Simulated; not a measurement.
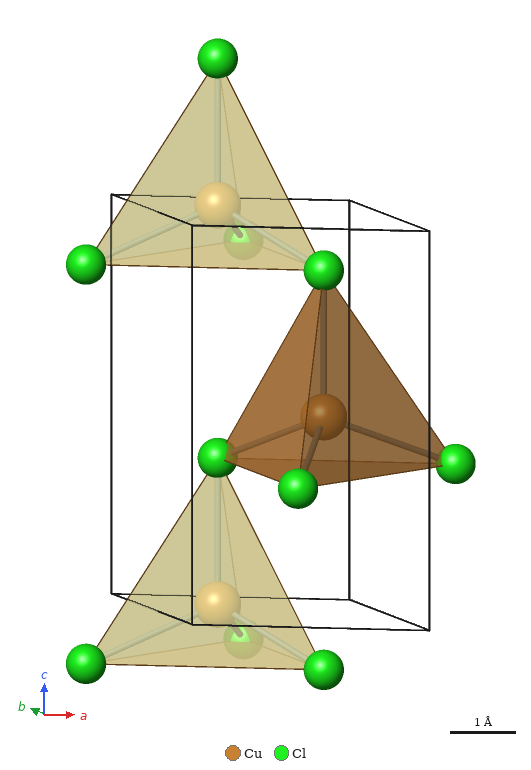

We look at a polyhedral model of the crystal slightly off an axis. Thin lines show the conventional unit cell, with boundary atoms drawn in all their periodic places. Some neighbours outside the box are added.

CuCl, wurtzite, space group P6_3mc (No. 186), a = 3.763 Å, b = 3.763 Å, c = 6.269 Å, α = 90.00°, β = 90.00°, γ = 120.00°. It goes back to a structure type filled with these elements by a generator (whether the compound takes this form wasn't checked). Earlier steps of the study, as a rule a relaxation of our own, may have changed the cell and positions, so they can lie some per cent off the listed ones. It went into a calculation with the program.

This one geometry was computed with an electronic-structure code (DFT, plane waves, PAW) at six levels of theory: HSE06, r2SCAN, PBE, PBE0, LDA and r2SCAN0. It was relaxed beforehand with r2SCAN.

Which level gives the highest pressure at this volume, and what does that say about its equilibrium volume?

Answer. Highest: HSE06 (2.6 GPa) and PBE0 (2.5 GPa), which points to the largest equilibrium volume. Lowest, with the smallest volume: LDA (-5.1 GPa). Levels within 0.5 GPa of each other can't be told apart.

How does the band gap change with the level of theory?

Answer. LDA: a gap of 0.49 eV, direct; PBE: a gap of 0.64 eV, direct; r2SCAN: a gap of 1.01 eV, direct; HSE06: a gap of 2.45 eV, direct; PBE0: a gap of 3.17 eV, direct; r2SCAN0: a gap of 3.43 eV, direct.

Collect the results in a table.

Answer.
| level | cutoff (eV) | k-mesh of the run's cell | gap (eV) | pressure (GPa) |
| --- | --- | --- | --- | --- |
| HSE06 | 420 | 6×6×4 | 2.45 | 2.6 |
| r2SCAN | 500 | 12×12×4 | 1.01 | 0.0 |
| PBE | 420 | 12×12×4 | 0.64 | 2.0 |
| PBE0 | 420 | 6×6×4 | 3.17 | 2.5 |
| LDA | 420 | 12×12×4 | 0.49 | -5.1 |
| r2SCAN0 | 500 | 6×6×4 | 3.43 | 1.4 |

Gaps are taken on the k-mesh, the band path or extra points of each run.

Wall times with 4 atoms in the input: LDA single point, 8.2 s; PBE band structure, 13 s; r2SCAN single point, 18 s; PBE0 single point, 2.2 min; HSE06 single point, 2.2 min; r2SCAN0 single point, 3.1 min. They ran on 2 threads of Arm Neoverse V1. Launch command: `dft run input.yaml --threads 2 --pin off --max-ram 2211MiB --backend cpu --events-out ev --progress --plain --runs-dir out`. Each time covers all that its run computed. The hosts were shared, so the times are rough. The program was a development build.
